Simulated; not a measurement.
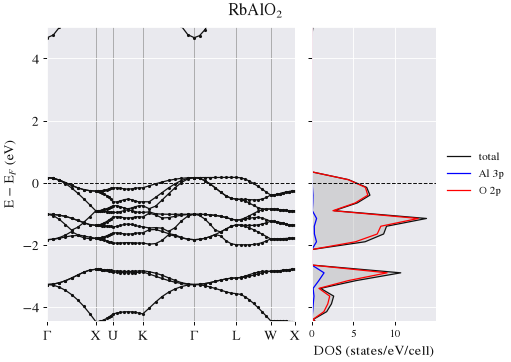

Band structure and density of states. Energies are counted from the Fermi level. The path runs straight from each named point to the next. The partial curves are projected on Löwdin-orthogonalised atomic shells.

Which Bravais lattice do the labels of the path belong to?

A face-centred cubic lattice: the path Γ–X–U–K–Γ–L–W–X runs through the special points of its Brillouin zone.

System: RbAlO2, space group Fd-3m (No. 227), 8 atoms in the cell, a structure borrowed from another compound, cell charge +1 e.

DFT with PBE, PAW plane waves, no spin polarisation, 7×7×7 k mesh, Fermi-Dirac smearing of 0.016 eV.

Is there a gap at the Fermi level?

A metal: 3 bands cross the Fermi level along this path.

What is the density of states at the Fermi level?

The density of states at the Fermi level isn't well fixed here: it changes fast, and within 0.3 eV it runs from 0.88 to 6.8 per eV and cell.

Where is the tallest peak in the window, and which states make it?

The tallest peak in the window is at −1.2 eV; by projected weight it is O 2p almost alone.

On which lines of the path do bands cross the Fermi level?

Bands cross the Fermi level on Γ–X, K–Γ, Γ–L and L–W, and not on X–U, U–K and W–X.

The structure was built from a prototype or by substitution, so it need not be a known phase. The electron count is odd and the run has no spin polarisation, so a magnetic state may lie lower. The cell carries a charge of +1 e on a uniform background.

Timing: the run behind this (8 atoms in its input) took 49 s of wall time on one thread (processor not recorded). The program was a development build.
